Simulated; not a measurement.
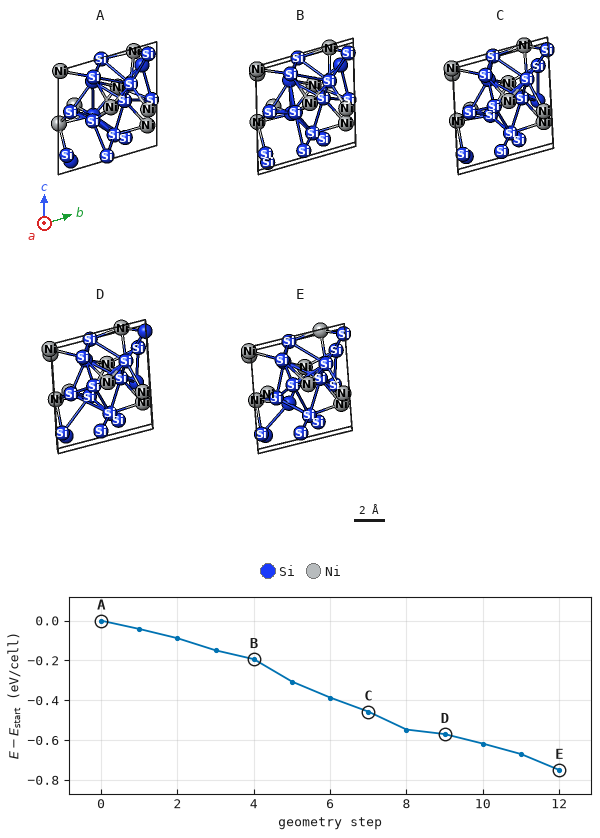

Frames of a relaxation of solid Si2Ni (a generated structure, set up in P1) (coarse preliminary run), marked on the history of the run. The picture is a ball-and-stick view of the cell of the calculation, reduced to other axes, seen along the a axis. Lengths and directions refer to the drawn axes.

Case: Ni and Si exchanged on 5 pairs of sites drawn at random in a supercell of the crystal, relaxed further on a centred mesh.

All numbers below come from an electronic-structure code, DFT PBEsol, scalar-relativistic, plane waves, PAW.

Input file:
```yaml
crystal:
  lattice:
    - [5.2082384525, -0.2140427157, 5.0681228551]
    - [5.468395855, 5.4433189772, -0.4742001182]
    - [-0.4341048201, 5.403223679, 5.2881849596]
  atoms:
    - { symbol: Si, position: [0.9844513653, 0.1815087937, 0.1495248835] }
    - { symbol: Ni, position: [0.1445520946, 0.6289019388, 0.0852047061] }
    - { symbol: Ni, position: [0.6079633602, 0.0255326667, 0.231027054] }
    - { symbol: Ni, position: [0.5719591221, 0.77990686, 0.0940083685] }
    - { symbol: Si, position: [0.1115134965, 0.1598560195, 0.6404943578] }
    - { symbol: Si, position: [0.1555965458, 0.5796873189, 0.6495989137] }
    - { symbol: Si, position: [0.6280275527, 0.197355526, 0.6508936263] }
    - { symbol: Si, position: [0.6992183713, 0.5286695805, 0.6441223905] }
    - { symbol: Si, position: [0.3523578087, 0.3312082068, 0.2646079908] }
    - { symbol: Si, position: [0.4408872016, 0.7776611884, 0.4313676196] }
    - { symbol: Ni, position: [0.8900672202, 0.3229893421, 0.3940649785] }
    - { symbol: Si, position: [0.9250134694, 0.8337927106, 0.3190262931] }
    - { symbol: Si, position: [0.3707570426, 0.4291043895, 0.87403629] }
    - { symbol: Si, position: [0.3583467753, 0.8380538646, 0.9136003513] }
    - { symbol: Ni, position: [0.9462055688, 0.3791064806, 0.8360729352] }
    - { symbol: Si, position: [0.8420578332, 0.9040220945, 0.8728635768] }
    - { symbol: Si, position: [0.5532917068, 0.4744029552, 0.3264516184] }
    - { symbol: Si, position: [0.5091783355, 0.0078066281, 0.5630343653] }
    - { symbol: Ni, position: [0.0476731438, 0.5005909044, 0.4648702996] }
    - { symbol: Si, position: [0.0383377716, 0.9601194131, 0.5036001558] }
    - { symbol: Ni, position: [0.5600739779, 0.5098313107, 0.9928632666] }
    - { symbol: Si, position: [0.3563407954, 0.0922803388, 0.0846459023] }
    - { symbol: Si, position: [0.8992824368, 0.5426152227, 0.0504730781] }
    - { symbol: Ni, position: [0.9992737914, 0.0060888862, 0.9797313041] }
  symmetry: { detect: false }
basis:
  ecutwfc: 420
kpoints:
  mp_grid: { grid: [4, 3, 3] }
hamiltonian:
  xc: pbesol
scf:
  occupations: { method: gaussian, width: 0.1 }
  lower_state_search: "off"
output:
  forces: true
  stress: true
  eigenvalues: true
relax:
  adjacent_minimum: "off"
  f_tol: 0.04
  max_steps: 25
  cell: { stress_tol: 0.3 }
```

Run as
```bash
dft run input.yaml --threads 4 --pin off --max-ram 9216MiB --backend cpu --events-out ev --progress --plain --runs-dir out
```

**What happens along the run?**

The run was cut off at its time limit before the relaxation converged, so the last structure is only a point on the way. After 12 geometry steps the energy has fallen by 0.749 eV per cell of the calculation. The largest force component goes from 0.29 to 0.17 eV/Å. Pressure: 0.28 GPa at the start and 0.10 GPa at the end. Si6 moves most relative to the cell: 1.01 Å roughly along [−2 2 3]. By element the largest moves are Si 1.01 Å, Ni 0.57 Å. The drawn cell changes as follows: a 7.270 → 7.715 Å (+6.1 %), b 7.573 → 7.337 Å (−3.1 %), c 7.730 → 7.907 Å (+2.3 %), α 65.2° → 68.8°, β 63.7° → 58.2°, γ 64.9° → 61.5°; the volume changes by −0.1 %. Some distances before and after: Si6–Si18 4.184 → 2.914 Å, Ni19–Si23 3.582 → 2.343 Å, Si6–Si23 2.777 → 3.753 Å, Ni21–Si23 2.810 → 3.733 Å. New near contacts form, among them: Ni19–Si23 (3.58 → 2.34 Å). Among the angles between lasting bonds that change: Ni11–Si1–Ni24 162.5° → 115.1°, Ni2–Si13–Si7 177.8° → 134.9°, Ni11–Si8–Ni21 144.1° → 105.8°. The space group stays P1 (No. 1). From step 0 to 4: Si6 moves most (0.44 Å), volume +0.3 %, energy −0.193 eV per cell of the calculation. From step 4 to 7: Si23 moves most (0.58 Å), volume +0.6 %, energy −0.263 eV per cell of the calculation. From step 7 to 9: Si13 moves most (0.18 Å), volume −0.7 %, energy −0.113 eV per cell of the calculation. From step 9 to 12: Si atoms move most (0.48 Å), volume −0.3 %, energy −0.180 eV per cell of the calculation.

| step | E − E(0), meV/atom | largest force component, eV/Å | pressure, GPa | volume, Å³/atom |
| --- | --- | --- | --- | --- |
| 0 | 0.00 | 0.2853 | 0.28 | 13.797 |
| 1 | -1.74 | 0.1923 | 0.19 | 13.796 |
| 2 | -3.67 | 0.1253 | -0.04 | 13.808 |
| 3 | -6.21 | 0.1488 | -0.23 | 13.847 |
| 4 | -8.05 | 0.3196 | -0.17 | 13.839 |
| 5 | -12.74 | 0.2474 | 0.49 | 13.770 |
| 6 | -16.08 | 0.3457 | -0.38 | 13.839 |
| 7 | -19.02 | 0.4332 | -0.74 | 13.918 |
| 8 | -22.77 | 0.2062 | 0.33 | 13.762 |
| 9 | -23.72 | 0.1726 | 0.07 | 13.819 |
| 10 | -25.71 | 0.3068 | -0.04 | 13.806 |
| 11 | -27.89 | 0.2325 | 0.01 | 13.792 |
| 12 | -31.22 | 0.1658 | 0.10 | 13.780 |

Limits of the set-up: an element that often carries a moment was run without spin polarisation.

The PBEsol cell relaxation behind this (24 atoms in its input) was stopped at its time limit after 8.3 min of wall time on 4 threads of Intel Xeon Platinum 8259CL (Skylake/Cascade Lake), with a peak memory of 1.6 GiB. The host was shared with other jobs. The program was a development build.
